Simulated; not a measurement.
```cif
data_structure
_symmetry_space_group_name_H-M 'P 1'
_symmetry_Int_Tables_number 1
_cell_length_a 7.6792
_cell_length_b 7.6792
_cell_length_c 7.6792
_cell_angle_alpha 60.000
_cell_angle_beta 60.000
_cell_angle_gamma 60.000
_cell_volume 320.21
loop_
_atom_site_label
_atom_site_type_symbol
_atom_site_fract_x
_atom_site_fract_y
_atom_site_fract_z
_atom_site_occupancy
Si1 Si 0.00060 0.00002 0.00165 1
Si2 Si 0.12433 0.12436 0.12434 1
Si3 Si 0.99719 0.99717 0.49921 1
Si4 Si 0.12133 0.12128 0.62528 1
Si5 Si 0.01260 0.49770 0.99902 1
Si6 Si 0.14149 0.61728 0.11937 1
Si7 Si 0.00252 0.49944 0.49793 1
Si8 Si 0.12215 0.62259 0.62589 1
Si9 Si 0.49766 0.01227 0.99888 1
Si10 Si 0.61758 0.14058 0.11950 1
Si11 Si 0.49962 0.00205 0.49802 1
Si12 Si 0.62263 0.12205 0.62576 1
Si13 Si 0.51719 0.51612 0.00545 1
Si14 Si 0.63875 0.63850 0.13917 1
Si15 Si 0.49537 0.49526 0.51198 1
Si16 Si 0.61996 0.61979 0.63189 1
Co1 Co 0.78554 0.78484 0.27954 1
```

The SCF solution may not be the lowest one; PAW files of the earlier set (soft_1); spin-polarised.

Computed with DFT PBE, scalar-relativistic, plane waves, PAW.

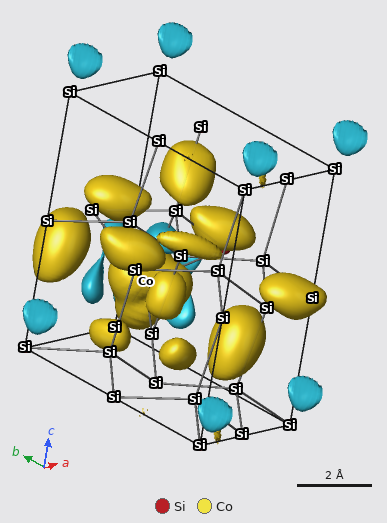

CoSi₁₆ (cell with a defect). Isosurfaces of the magnetisation density (up minus down) at +0.003 (yellow) and −0.003 e/Å³ (cyan), seen at an oblique angle. Sticks mark near contacts.

Q: Which atoms carry the moments, and with what signs?

A: The largest spin moments sit on Co: +0.3 μB in one cell of 17 atoms: a single local moment. The cell of the calculation (17 atoms) carries 0.5 μB of net spin moment.

The PBE relaxation behind this (17 atoms in its input) needed 2.5 min on 2 threads of Arm Neoverse V1, with a peak memory of 0.74 GiB. Launch command: `dft run input.yaml --threads 2 --pin off --max-ram 5120MiB --backend cpu --events-out ev --progress --plain --runs-dir out`. The host was shared, and the program was a development build.
